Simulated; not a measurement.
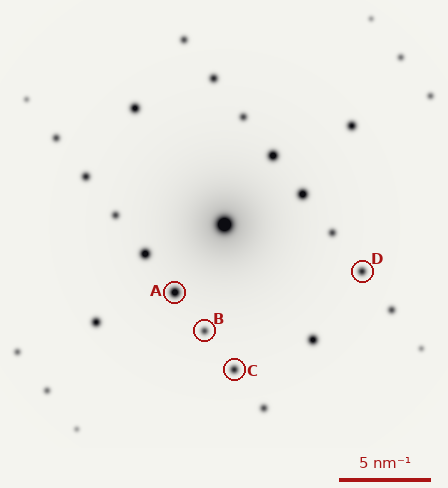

Simulated selected-area electron diffraction pattern (200 kV, kinematic approximation, thin crystal, B = 0.5 Å² for all atoms). The zone axis points towards the electron source and the pattern is seen from the source side.

Rh, space group P6/mmm (No. 191), a = 4.300 Å, c = 2.639 Å (hexagonal axes). Structure: the input geometry of an electronic-structure calculation (not necessarily at equilibrium); the starting structure was generated, so it need not be a known form of this composition.

```json
{"atom": "Rh", "site": "1a", "symmetry": "6/mmm", "x": "0.0000", "y": "0.0000", "z": "0.0000"}
{"atom": "Rh", "site": "2d", "symmetry": "-6m2", "x": "0.3333", "y": "0.6667", "z": "0.5000"}
```

Spot A is indexed -1 0 1 and spot B -1 -1 1.

What are the indices of the remaining marked spots?

C = −A + 2B = -1 -2 1 (d = 1.242 Å). D = −4A + 3B = 1 -3 -1 (d = 1.242 Å).

Give [uvw].

The cross product of A and B is parallel to [101]; every spot obeys hu + kv + lw = 0.

Timing: a run of the calculation behind this (3 atoms in its input) took 58 s of wall time on 2 threads of Arm Neoverse V1, with a peak memory of 0.65 GiB. The host was shared, so the time is rough. The program was a development build.
